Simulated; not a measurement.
# Si₁₆H: geometry relaxation (part 1 of 2)

The run: geometry relaxation of Si₁₆H (defect cell, 17 atoms in the cell). Method and program: DFT LDA, scalar-relativistic, plane waves, PAW, spin-polarised.

It belongs to a series of runs on one base structure; here: end point A relaxed.

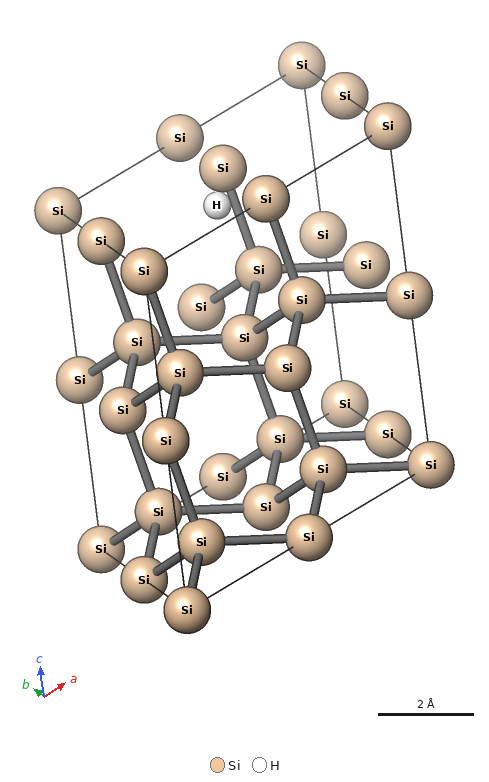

**Figure 1.** The starting structure (ball-and-stick view of the cell of the calculation, seen slightly off an axis).

Summary

| quantity | value |
| --- | --- |
| outcome | converged |
| electrons treated | 65 |
| free energy | −9751.1746 eV |
| Fermi energy | 6.402 eV |
| net moment of the cell | 0.00 μB |
| integrated absolute moment | 0.00 μB |
| final volume | 320.21 Å³ |
| largest force (length of the vector) at the end | 0.019 eV/Å |
| hardware | 2 threads of Arm Neoverse V2, 24 GiB of memory available, shared host |
| wall time | 85 s (CPU time 2.8 min) |
| peak memory | 0.65 GiB |

Notes

The program warns: starting moments were lost or changed. The k-point mesh may be coarse for a cell of this size, so the results may not be converged.

The input
```yaml
crystal:
  lattice:
    - [0.0, 5.43, 5.43]
    - [5.43, 0.0, 5.43]
    - [5.43, 5.43, 0.0]
  atoms:
    - { symbol: Si, position: [0.0, 0.0, 0.0] }
    - { symbol: Si, position: [0.125, 0.125, 0.125] }
    - { symbol: Si, position: [0.0, 0.0, 0.5] }
    - { symbol: Si, position: [0.125, 0.125, 0.625] }
    - { symbol: Si, position: [0.0, 0.5, 0.0] }
    - { symbol: Si, position: [0.125, 0.625, 0.125] }
    - { symbol: Si, position: [0.0, 0.5, 0.5] }
    - { symbol: Si, position: [0.125, 0.625, 0.625] }
    - { symbol: Si, position: [0.5, 0.0, 0.0] }
    - { symbol: Si, position: [0.625, 0.125, 0.125] }
    - { symbol: Si, position: [0.5, 0.0, 0.5] }
    - { symbol: Si, position: [0.625, 0.125, 0.625] }
    - { symbol: Si, position: [0.5, 0.5, 0.0] }
    - { symbol: Si, position: [0.625, 0.625, 0.125] }
    - { symbol: Si, position: [0.5, 0.5, 0.5] }
    - { symbol: Si, position: [0.625, 0.625, 0.625] }
    - { symbol: H, position: [0.5527742, 0.8100879, 0.8123707], spin: 1.0 }
magnetization:
  spin_polarized: true
basis:
  ecutwfc: 420.0
kpoints:
  mp_grid: { grid: [2, 2, 2] }
hamiltonian:
  xc: lda
scf:
  occupations: { method: fermi_dirac, width: 0.02 }
  lower_state_search: "off"
relax:
  f_tol: 0.03
  max_steps: 60
  adjacent_minimum: "off"
output:
  write_density: true
  write_potential: true
  elf: true
  volumetric_format: npy
```

Launched with:
```bash
dft run input.yaml --threads 2 --pin off --max-ram 5120MiB --backend cpu --events-out ev --progress --plain --runs-dir out
```

Output
```
Engine: dft, aarch64-unknown-linux-gnu
Pseudopotentials: kind: paw
Pseudopotential: Si, paw, valence charge 4, recommended cutoff 420 eV (normal), Si.paw
Pseudopotential: H, paw, valence charge 1, recommended cutoff 420 eV (normal), H.paw
Functional definition: SPW92
  exchange = slater_x
  correlation = pw_c
Crystal: 17 atoms, lattice volume = 320.206 Å³
Basis set: ecut = 420 eV, 6231 PW (Γ)
Bands: 50, of which v1, the nominal top of the filled ones, is band 33 counted from 1 (32 counted from 0)
Symmetry: 1 space group operations
Space group: P1 (ITA 1), of the structure as read, at distance tolerance 6.8e-5 Å
Magnetic group: BNS 1.1 (UNI 1), of the structure as read, at distance tolerance 6.8e-5 Å
k-points: 8
Non-local potential: Si, projectors of the file, l = 0: 2, l = 1: 2, l = 2: 2
Non-local potential: H, projectors of the file, l = 0: 2, l = 1: 1
PAW form: soft (Blöchl's): semilocal exchange-correlation on the pseudo side does not see the compensation charge
PAW frozen core: Si, regenerated for the run's functional, and the local potential with it (the file was generated under x = pbe(κ = 0.804, μ = 0.2195149727645171), c = pbe(β = 0.06672455060314922))
PAW one-centre angular grid: Si, 110 points (default); XC on 64 Gauss nodes
PAW one-centre angular grid: H, 110 points (default); XC on 64 Gauss nodes
Starting moments: Σ|m| = 1 μB on 1 of 17 sites
Initial wavefunctions: pseudopotential atomic-orbital guess
Functional: x = slater, c = lda
SCF iter   1: F=—  HF=-9752.817719 eV  |F-HF|=—  |Δ(HF+E_count)|=         —  Δρ=2.46e-2 (↑2.45e-2 ↓2.46e-2)  dr2=6.88e0  dr2_m=1.36e-1  M=0.530 μB ∫|m|=0.564 μB  β_m=0.30  ethr=3.10e-3  ⟨swp⟩=10.0  Hψ=4354  notcnv=0  defer=29
preconditioner: auto → Kerker (q_TF=auto, 2.092 Å⁻¹)  [metal: Δε(μ)=0.004 eV  Ē_g=8.177 eV  σ=0.020 eV  W_gap=0.05  n_scr=58 (ndim 8)  ℏωp=16.7 eV  f_vac=0.000  D(μ)=7.00/eV (n_scr^D=50)]
spin=Collinear: Kerker preconditioning applied to the charge; magnetization (m = ρ↑ − ρ↓) channel mixes plain (no charge-response kernel on spin).
SCF iter   2: F=—  HF=-9752.092212 eV  |F-HF|=—  |Δ(HF+E_count)|=   7.26e-1  Δρ=1.89e-2 (↑1.87e-2 ↓1.89e-2)  dr2=4.19e0  dr2_m=8.70e-2  M=0.521 μB ∫|m|=0.548 μB  β_m=0.30  ethr=3.10e-3  ⟨swp⟩=1.4  Hψ=941  notcnv=0  defer=40
SCF iter   3: F=—  HF=-9750.831230 eV  |F-HF|=—  |Δ(HF+E_count)|=    1.26e0  Δρ=5.76e-3 (↑4.32e-3 ↓5.76e-3)  dr2=1.24e-1  dr2_m=4.52e-2  M=0.756 μB ∫|m|=0.758 μB  β_m=0.30  ethr=3.10e-3  ⟨swp⟩=2.8  Hψ=1349  notcnv=0  defer=40
SCF iter   4: F=—  HF=-9750.865474 eV  |F-HF|=—  |Δ(HF+E_count)|=   3.42e-2  Δρ=4.28e-3 (↑3.65e-3 ↓4.28e-3)  dr2=6.51e-2  dr2_m=3.28e-2  M=0.656 μB ∫|m|=0.660 μB  β_m=0.30  ethr=1.91e-4  ⟨swp⟩=1.9  Hψ=843  notcnv=0  defer=153
SCF iter   5: F=—  HF=-9750.892036 eV  |F-HF|=—  |Δ(HF+E_count)|=   2.66e-2  Δρ=3.41e-3 (↑3.41e-3 ↓2.73e-3)  dr2=9.31e-3  dr2_m=2.55e-2  M=0.545 μB ∫|m|=0.556 μB  β_m=0.30  ethr=1.00e-4  ⟨swp⟩=2.0  Hψ=992  notcnv=0  defer=156
SCF iter   6: F=—  HF=-9750.910821 eV  |F-HF|=—  |Δ(HF+E_count)|=   1.88e-2  Δρ=2.54e-3 (↑2.54e-3 ↓2.13e-3)  dr2=1.40e-3  dr2_m=1.59e-2  M=0.527 μB ∫|m|=0.537 μB  β_m=0.30  ethr=1.43e-5  ⟨swp⟩=2.4  Hψ=1248  notcnv=0  defer=156
SCF iter   7: F=—  HF=-9750.920890 eV  |F-HF|=—  |Δ(HF+E_count)|=   1.01e-2  Δρ=1.85e-3 (↑1.85e-3 ↓1.79e-3)  dr2=2.66e-4  dr2_m=9.68e-3  M=0.522 μB ∫|m|=0.532 μB  β_m=0.30  ethr=2.16e-6  ⟨swp⟩=2.5  Hψ=1232  notcnv=0  defer=156
SCF iter   8: F=—  HF=-9750.927345 eV  |F-HF|=—  |Δ(HF+E_count)|=   6.46e-3  Δρ=1.45e-3 (↑1.44e-3 ↓1.45e-3)  dr2=1.66e-4  dr2_m=6.08e-3  M=0.515 μB ∫|m|=0.525 μB  β_m=0.30  ethr=4.10e-7  ⟨swp⟩=3.0  Hψ=1298  notcnv=0  defer=156
Mixer restart at iter 8: flushing history
spin-set hold released at iteration 8 (site moments contracting): the magnetisation degrees of freedom join the quasi-Newton model from the next iteration; the mixer history was flushed
SCF iter   9: F=—  HF=-9750.931396 eV  |F-HF|=—  |Δ(HF+E_count)|=   4.05e-3  Δρ=1.15e-3 (↑1.15e-3 ↓1.14e-3)  dr2=1.55e-4  dr2_m=3.84e-3  M=0.510 μB ∫|m|=0.520 μB  β_m=0.56  ethr=2.56e-7  ⟨swp⟩=3.0  Hψ=1212  notcnv=0  defer=156
SCF iter  10: F=—  HF=-9750.937924 eV  |F-HF|=—  |Δ(HF+E_count)|=   6.53e-3  Δρ=1.51e-4 (↑1.51e-4 ↓1.51e-4)  dr2=3.24e-5  dr2_m=6.50e-5  M=0.502 μB ∫|m|=0.509 μB  β_m=0.78  ethr=2.38e-7  ⟨swp⟩=3.8  Hψ=1779  notcnv=0  defer=156
iter 11 did not close the SCF: its close was put off for a magnetic moment that had not settled (scf_convergence_deferred on its scf_iter line)
SCF iter  11: F=-9750.938014 eV  HF=-9750.938019 eV  |F-HF|=4.84e-6  |Δ(HF+E_count)|=   9.48e-5  Δρ=1.60e-5 (↑1.60e-5 ↓1.35e-5)  dr2=6.82e-6  dr2_m=2.98e-7  M=0.501 μB ∫|m|=0.507 μB  β_m=0.89  ethr=3.46e-8  ⟨swp⟩=10.8  Hψ=6026  notcnv=0
iter 12 did not close the SCF: its close was put off for a magnetic moment that had not settled (scf_convergence_deferred on its scf_iter line)
SCF iter  12: F=-9750.938017 eV  HF=-9750.938018 eV  |F-HF|=5.06e-7  |Δ(HF+E_count)|=   1.42e-6  Δρ=4.06e-6 (↑4.06e-6 ↓3.88e-6)  dr2=7.06e-7  dr2_m=1.76e-8  M=0.501 μB ∫|m|=0.507 μB  β_m=0.94  ethr=1.05e-8  ⟨swp⟩=7.0  Hψ=4901  notcnv=0
SCF iter  13: F=-9750.938018 eV  HF=-9750.938018 eV  |F-HF|=1.14e-9  |Δ(HF+E_count)|=   1.79e-7  Δρ=9.93e-7 (↑9.93e-7 ↓9.12e-7)  dr2=1.08e-8  dr2_m=1.14e-9  M=0.501 μB ∫|m|=0.507 μB  ethr=1.09e-9  ⟨swp⟩=6.2  Hψ=4471  notcnv=0
SCF 1 converged in 13 iterations: F = -9750.938018 eV  dr2 = 1.08e-8
  greatest PAW one-centre occupation: 0.640 electrons in one spin orbital (limit 2), on the Si atom at site 15 (counted from 0), in its partial waves of l = 0
relax step   1: F+E_penalty+E_count = -9750.93801767 eV  Δ(F+E_penalty+E_count) = +0.000e0 eV  max|allowed force component| = 1.507e-1 eV/Å  Δτ_max = 0.0000 Å  (13 SCF iters, dr2 threshold 2.25e-5 eV, accepted)
Initial density: handed on by an earlier stage of this run
Starting moments: Σ|m| = 1 μB on 1 of 17 sites; this step starts from the density that it was given
Initial wavefunctions: those handed on with the density
iter 1 solved again at ethr=4.62e-6 eV; its pass at ethr=3.10e-3 eV (dr2=3.00e-3 eV) is discarded
SCF iter   1: F=—  HF=-9750.942212 eV  |F-HF|=—  |Δ(HF+E_count)|=         —  Δρ=1.38e-3 (↑9.73e-4 ↓1.38e-3)  dr2=3.41e-3  dr2_m=3.56e-3  M=0.500 μB ∫|m|=0.508 μB  β_m=0.30  ethr=4.62e-6  ⟨swp⟩=2.5  Hψ=2537  notcnv=0  defer=156
preconditioner: auto → Kerker (q_TF=auto, 2.092 Å⁻¹)  [metal: Δε(μ)=0.014 eV  Ē_g=7.975 eV  σ=0.020 eV  W_gap=0.17  n_scr=58 (ndim 8)  ℏωp=16.7 eV  f_vac=0.000  D(μ)=6.83/eV (n_scr^D=50)]
spin=Collinear: Kerker preconditioning applied to the charge; magnetization (m = ρ↑ − ρ↓) channel mixes plain (no charge-response kernel on spin).
SCF iter   2: F=—  HF=-9750.944275 eV  |F-HF|=—  |Δ(HF+E_count)|=   2.06e-3  Δρ=1.02e-3 (↑7.08e-4 ↓1.02e-3)  dr2=1.85e-3  dr2_m=1.91e-3  M=0.500 μB ∫|m|=0.507 μB  β_m=0.65  ethr=4.62e-6  ⟨swp⟩=2.0  Hψ=850  notcnv=0  defer=156
SCF iter   3: F=—  HF=-9750.946677 eV  |F-HF|=—  |Δ(HF+E_count)|=   2.40e-3  Δρ=4.82e-5 (↑3.03e-5 ↓4.82e-5)  dr2=2.10e-5  dr2_m=1.97e-6  M=0.500 μB ∫|m|=0.506 μB  β_m=0.82  ethr=2.84e-6  ⟨swp⟩=2.0  Hψ=1186  notcnv=0  defer=156
SCF iter   4: F=—  HF=-9750.946647 eV  |F-HF|=—  |Δ(HF+E_count)|=   2.97e-5  Δρ=1.33e-5 (↑9.86e-6 ↓1.33e-5)  dr2=3.46e-6  dr2_m=8.40e-8  M=0.500 μB ∫|m|=0.506 μB  β_m=0.91  ethr=3.23e-8  ⟨swp⟩=2.1  Hψ=988  notcnv=0  defer=156
iter 5 did not close the SCF: its close was put off for a magnetic moment that had not settled (scf_convergence_deferred on its scf_iter line)
SCF iter   5: F=-9750.946646 eV  HF=-9750.946647 eV  |F-HF|=1.50e-7  |Δ(HF+E_count)|=   4.25e-7  Δρ=2.70e-6 (↑2.70e-6 ↓2.63e-6)  dr2=2.73e-7  dr2_m=3.72e-9  M=0.500 μB ∫|m|=0.506 μB  β_m=0.96  ethr=2.18e-9  ⟨swp⟩=9.3  Hψ=4841  notcnv=0
SCF iter   6: F=-9750.946647 eV  HF=-9750.946647 eV  |F-HF|=1.25e-8  |Δ(HF+E_count)|=   4.52e-8  Δρ=7.39e-7 (↑6.86e-7 ↓7.39e-7)  dr2=2.06e-8  dr2_m=1.85e-10  M=0.500 μB ∫|m|=0.506 μB  ethr=4.20e-10  ⟨swp⟩=6.2  Hψ=4446  notcnv=0
SCF 2 converged in 6 iterations: F = -9750.946647 eV  dr2 = 2.06e-8
[...]
  greatest PAW one-centre occupation: 0.641 electrons in one spin orbital (limit 2), on the Si atom at site 10 (counted from 0), in its partial waves of l = 0
relax step   2: F+E_penalty+E_count = -9750.94664653 eV  Δ(F+E_penalty+E_count) = -8.629e-3 eV  max|allowed force component| = 9.478e-2 eV/Å  Δτ_max = 0.0566 Å  (6 SCF iters, dr2 threshold 1.42e-6 eV, accepted)
preconditioner: auto → Resta (q_TF=auto, 2.092 Å⁻¹)  ε∞=5.4  [insulator: Δε(μ)=0.062 eV  Ē_g=7.987 eV  σ=0.020 eV  W_gap=0.55  n_scr=58 (ndim 8)  ℏωp=16.7 eV  f_vac=0.000  D(μ)=5.13/eV (n_scr^D=26)  ε∞_Penn≈5.4]
spin=Collinear: Resta preconditioning applied to the charge; magnetization (m = ρ↑ − ρ↓) channel mixes plain (no charge-response kernel on spin).
  greatest PAW one-centre occupation: 0.639 electrons in one spin orbital (limit 2), on the Si atom at site 9 (counted from 0), in its partial waves of l = 0
relax step   3: F+E_penalty+E_count = -9750.98295103 eV  Δ(F+E_penalty+E_count) = -3.630e-2 eV  max|allowed force component| = 2.973e-1 eV/Å  Δτ_max = 0.1962 Å  (16 SCF iters, accepted)
preconditioner: auto → Resta (q_TF=auto, 2.092 Å⁻¹)  ε∞=5.4  [insulator: Δε(μ)=0.195 eV  Ē_g=8.001 eV  σ=0.020 eV  W_gap=0.98  n_scr=58 (ndim 8)  ℏωp=16.7 eV  f_vac=0.000  D(μ)=0.14/eV (n_scr^D=0)  ε∞_Penn≈5.4]
spin=Collinear: Resta preconditioning applied to the charge; magnetization (m = ρ↑ − ρ↓) channel mixes plain (no charge-response kernel on spin).
the starting moments were not kept: the SCF closed with an absolute magnetisation of 1.0e-4 μB, where they sum to 1 μB in size (1 site). That is at most 0.1 of that sum. Measured as dr2_m measures the in/out step, that magnetisation stands 4.5e-10 eV from none, at or under the dr2_threshold of 3.5e-5 eV: it is no larger than a step whose dr2_m would equal this threshold.
  greatest PAW one-centre occupation: 0.640 electrons in one spin orbital (limit 2), on the Si atom at site 10 (counted from 0), in its partial waves of l = 0
relax step   4: F+E_penalty+E_count = -9751.06202948 eV  Δ(F+E_penalty+E_count) = -7.908e-2 eV  max|allowed force component| = 4.879e-1 eV/Å  Δτ_max = 0.1951 Å  (6 SCF iters, dr2 threshold 3.50e-5 eV, accepted)
preconditioner: auto → Resta (q_TF=auto, 2.092 Å⁻¹)  ε∞=5.4  [insulator: Δε(μ)=0.295 eV  Ē_g=8.018 eV  σ=0.020 eV  W_gap=1.00  n_scr=58 (ndim 8)  ℏωp=16.7 eV  f_vac=0.000  D(μ)=0.02/eV (n_scr^D=0)  ε∞_Penn≈5.4]
spin=Collinear: Resta preconditioning applied to the charge; magnetization (m = ρ↑ − ρ↓) channel mixes plain (no charge-response kernel on spin).
the starting moments were not kept: the SCF closed with an absolute magnetisation of 6.4e-5 μB, where they sum to 1 μB in size (1 site). That is at most 0.1 of that sum. Measured as dr2_m measures the in/out step, that magnetisation stands 1.5e-10 eV from none, at or under the dr2_threshold of 1.0e-4 eV: it is no larger than a step whose dr2_m would equal this threshold.
  greatest PAW one-centre occupation: 0.642 electrons in one spin orbital (limit 2), on the Si atom at site 9 (counted from 0), in its partial waves of l = 0
relax step   5: F+E_penalty+E_count = -9751.08156488 eV  Δ(F+E_penalty+E_count) = -1.954e-2 eV  max|allowed force component| = 9.534e-1 eV/Å  Δτ_max = 0.1941 Å  (6 SCF iters, dr2 threshold 1.00e-4 eV, accepted)
preconditioner: auto → Resta (q_TF=auto, 2.092 Å⁻¹)  ε∞=5.4  [insulator: Δε(μ)=0.188 eV  Ē_g=8.005 eV  σ=0.020 eV  W_gap=0.98  n_scr=58 (ndim 8)  ℏωp=16.7 eV  f_vac=0.000  D(μ)=0.15/eV (n_scr^D=0)  ε∞_Penn≈5.4]
spin=Collinear: Resta preconditioning applied to the charge; magnetization (m = ρ↑ − ρ↓) channel mixes plain (no charge-response kernel on spin).
the starting moments were not kept: the SCF closed with an absolute magnetisation of 8.3e-5 μB, where they sum to 1 μB in size (1 site). That is at most 0.1 of that sum. Measured as dr2_m measures the in/out step, that magnetisation stands 4.4e-10 eV from none, at or under the dr2_threshold of 1.0e-4 eV: it is no larger than a step whose dr2_m would equal this threshold.
  greatest PAW one-centre occupation: 0.644 electrons in one spin orbital (limit 2), on the Si atom at site 9 (counted from 0), in its partial waves of l = 0
relax step   6: F+E_penalty+E_count = -9751.14700488 eV  Δ(F+E_penalty+E_count) = -6.544e-2 eV  max|allowed force component| = 1.868e-1 eV/Å  Δτ_max = 0.2000 Å  (6 SCF iters, dr2 threshold 1.00e-4 eV, accepted)
preconditioner: auto → Resta (q_TF=auto, 2.092 Å⁻¹)  ε∞=5.4  [insulator: Δε(μ)=0.291 eV  Ē_g=8.003 eV  σ=0.020 eV  W_gap=1.00  n_scr=58 (ndim 8)  ℏωp=16.7 eV  f_vac=0.000  D(μ)=0.01/eV (n_scr^D=0)  ε∞_Penn≈5.4]
spin=Collinear: Resta preconditioning applied to the charge; magnetization (m = ρ↑ − ρ↓) channel mixes plain (no charge-response kernel on spin).
the starting moments were not kept: the SCF closed with an absolute magnetisation of 1.0e-5 μB, where they sum to 1 μB in size (1 site). That is at most 0.1 of that sum. Measured as dr2_m measures the in/out step, that magnetisation stands 9.1e-12 eV from none, at or under the dr2_threshold of 2.2e-6 eV: it is no larger than a step whose dr2_m would equal this threshold.
  greatest PAW one-centre occupation: 0.646 electrons in one spin orbital (limit 2), on the Si atom at site 9 (counted from 0), in its partial waves of l = 0
relax step   7: F+E_penalty+E_count = -9751.16469895 eV  Δ(F+E_penalty+E_count) = -1.769e-2 eV  max|allowed force component| = 1.074e-1 eV/Å  Δτ_max = 0.2000 Å  (7 SCF iters, dr2 threshold 2.18e-6 eV, accepted)
preconditioner: auto → Resta (q_TF=auto, 2.092 Å⁻¹)  ε∞=5.4  [insulator: Δε(μ)=0.460 eV  Ē_g=7.999 eV  σ=0.020 eV  W_gap=1.00  n_scr=58 (ndim 8)  ℏωp=16.7 eV  f_vac=0.000  D(μ)=0.00/eV (n_scr^D=0)  ε∞_Penn≈5.4]
spin=Collinear: Resta preconditioning applied to the charge; magnetization (m = ρ↑ − ρ↓) channel mixes plain (no charge-response kernel on spin).
the starting moments were not kept: the SCF closed with an absolute magnetisation of 2.4e-6 μB, where they sum to 1 μB in size (1 site). That is at most 0.1 of that sum. Measured as dr2_m measures the in/out step, that magnetisation stands 2.0e-13 eV from none, at or under the dr2_threshold of 1.0e-7 eV: it is no larger than a step whose dr2_m would equal this threshold.
relax step   8: F+E_penalty+E_count = -9751.16771017 eV  Δ(F+E_penalty+E_count) = -3.011e-3 eV  max|allowed force component| = 1.466e-1 eV/Å  Δτ_max = 0.1999 Å  (8 SCF iters, accepted)
preconditioner: auto → Resta (q_TF=auto, 2.092 Å⁻¹)  ε∞=5.4  [insulator: Δε(μ)=0.451 eV  Ē_g=8.009 eV  σ=0.020 eV  W_gap=1.00  n_scr=58 (ndim 8)  ℏωp=16.7 eV  f_vac=0.000  D(μ)=0.00/eV (n_scr^D=0)  ε∞_Penn≈5.4]
spin=Collinear: Resta preconditioning applied to the charge; magnetization (m = ρ↑ − ρ↓) channel mixes plain (no charge-response kernel on spin).
the starting moments were not kept: the SCF closed with an absolute magnetisation of 3.5e-5 μB, where they sum to 1 μB in size (1 site). That is at most 0.1 of that sum. Measured as dr2_m measures the in/out step, that magnetisation stands 9.6e-11 eV from none, at or under the dr2_threshold of 7.1e-6 eV: it is no larger than a step whose dr2_m would equal this threshold.
  greatest PAW one-centre occupation: 0.647 electrons in one spin orbital (limit 2), on the Si atom at site 9 (counted from 0), in its partial waves of l = 0
relax step   9: F+E_penalty+E_count = -9751.17195072 eV  Δ(F+E_penalty+E_count) = -4.241e-3 eV  max|allowed force component| = 1.018e-1 eV/Å  Δτ_max = 0.0507 Å  (5 SCF iters, dr2 threshold 7.10e-6 eV, accepted)
preconditioner: auto → Resta (q_TF=auto, 2.092 Å⁻¹)  ε∞=5.4  [insulator: Δε(μ)=0.469 eV  Ē_g=8.007 eV  σ=0.020 eV  W_gap=1.00  n_scr=58 (ndim 8)  ℏωp=16.7 eV  f_vac=0.000  D(μ)=0.00/eV (n_scr^D=0)  ε∞_Penn≈5.4]
spin=Collinear: Resta preconditioning applied to the charge; magnetization (m = ρ↑ − ρ↓) channel mixes plain (no charge-response kernel on spin).
the starting moments were not kept: the SCF closed with an absolute magnetisation of 8.2e-6 μB, where they sum to 1 μB in size (1 site). That is at most 0.1 of that sum. Measured as dr2_m measures the in/out step, that magnetisation stands 4.3e-12 eV from none, at or under the dr2_threshold of 5.0e-6 eV: it is no larger than a step whose dr2_m would equal this threshold.
relax step  10: F+E_penalty+E_count = -9751.17457084 eV  Δ(F+E_penalty+E_count) = -2.620e-3 eV  max|allowed force component| = 1.154e-2 eV/Å  Δτ_max = 0.0168 Å  (5 SCF iters, dr2 threshold 5.00e-6 eV, accepted)
preconditioner: auto → Resta (q_TF=auto, 2.092 Å⁻¹)  ε∞=5.4  [insulator: Δε(μ)=0.470 eV  Ē_g=8.006 eV  σ=0.020 eV  W_gap=1.00  n_scr=58 (ndim 8)  ℏωp=16.7 eV  f_vac=0.000  D(μ)=0.00/eV (n_scr^D=0)  ε∞_Penn≈5.4]
spin=Collinear: Resta preconditioning applied to the charge; magnetization (m = ρ↑ − ρ↓) channel mixes plain (no charge-response kernel on spin).
the starting moments were not kept: the SCF closed with an absolute magnetisation of 6.3e-7 μB, where they sum to 1 μB in size (1 site). That is at most 0.1 of that sum. Measured as dr2_m measures the in/out step, that magnetisation stands 1.4e-14 eV from none, at or under the dr2_threshold of 1.0e-7 eV: it is no larger than a step whose dr2_m would equal this threshold.
relax step  11: F+E_penalty+E_count = -9751.17457084 eV  Δ(F+E_penalty+E_count) = -6.887e-9 eV  max|allowed force component| = 1.156e-2 eV/Å  Δτ_max = 0.0000 Å  (3 SCF iters, accepted)
```

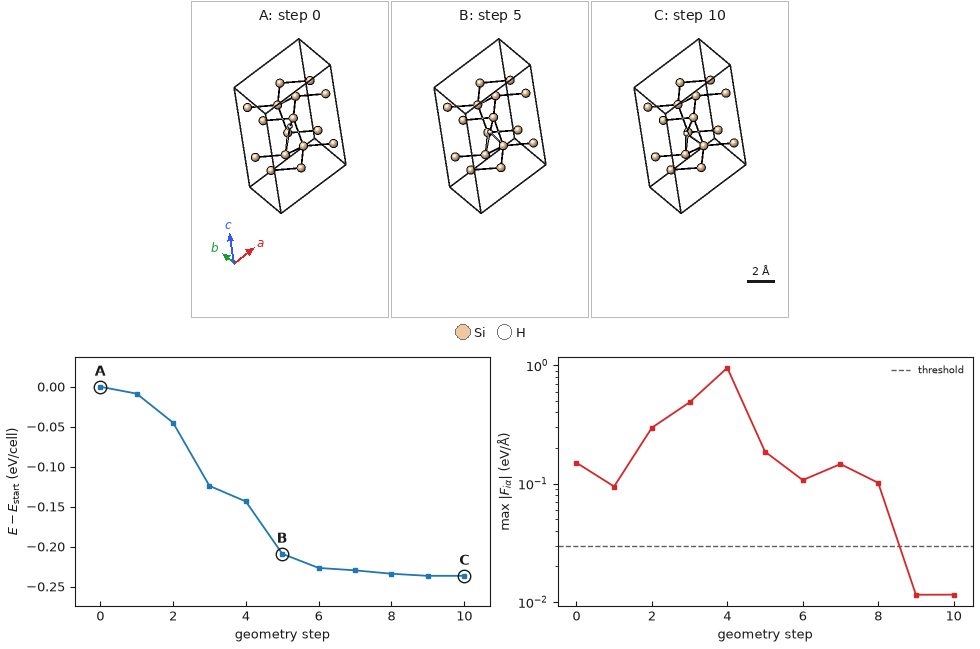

**Figure 2.** Frames of the relaxation (ball-and-stick view of the cell of the calculation (origin shifted), seen slightly off an axis) above the curves, on which the letters mark them (the first geometry is step 0 here and step 1 in the log).
